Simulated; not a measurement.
System: Pb, space group P6_3/mmc (No. 194).

The given structure:
```
Pb
1.0
     3.65219    0.00000    0.00000
    -1.82610    3.16289    0.00000
     0.00000    0.00000    6.02200
Pb
2
Direct
  0.33333 0.66667 0.25000
  0.66667 0.33333 0.75000
```

Computed with an electronic-structure code: plane-wave DFT, scalar-relativistic PAW made under PBE with cores redone for the functional, no dispersion; the given relaxed cell is scaled uniformly, energy at zero smearing counts from the unscaled cell, pressure at the given Fermi-Dirac smearing is positive in compression. Level: BLYP, no spin polarisation.

- wave cutoff: 420 eV
- smearing width: 0.1 eV
- k mesh: 11×11×6

V(given) is 34.78 Å³/atom.

Predict the energy change per atom against V/V(given). The V/V(given) takes the values 0.88, 0.92, 0.96, 1.00, 1.04, 1.08, 1.12.

A third-order Birch–Murnaghan fit gives V0 = 34.46 Å³/atom, B0 = 31.3 GPa and B′ = 5.1. The energy change per atom is 53.45 meV at V/V(given) 0.88 and 44.35 meV at 1.12; the lowest computed point is at V/V(given) 1.00 (0.00 meV), in a single well.

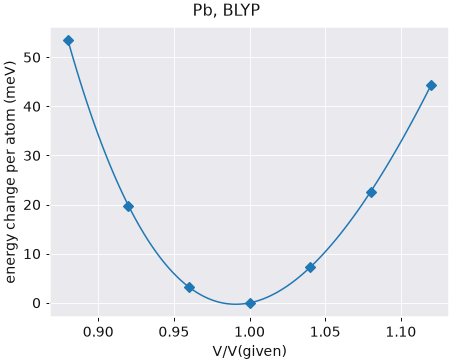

Run times: 7 timed runs behind this (BLYP equation of state; inputs of 2 atoms) took 1.9 to 2.6 s of wall time each (median 2.2 s), on 2 threads of Arm Neoverse V1. The hosts were shared with other jobs. The program was a development build.
